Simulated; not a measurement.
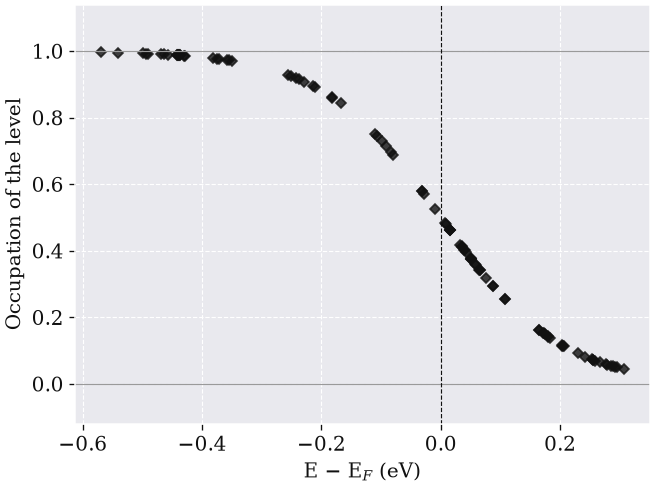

Occupations of the one-electron levels of the k mesh against their energy, from a run on KCrS2, space group R-3m (No. 166), 4 atoms in the cell, with the program.

Q: Which smearing scheme was used (Fermi-Dirac, Gaussian, Methfessel-Paxton or cold), and about what width?

A: Fermi-Dirac smearing with a width of 0.1 eV. The occupations stay between 0 and 1 and have long exponential tails; the slope at the Fermi level is 1/(4 × width).

Run time: the run behind this (4 atoms in its input) took 10 s of wall time on one thread of Arm Neoverse V2. The host was shared with other jobs. The program was a development build.
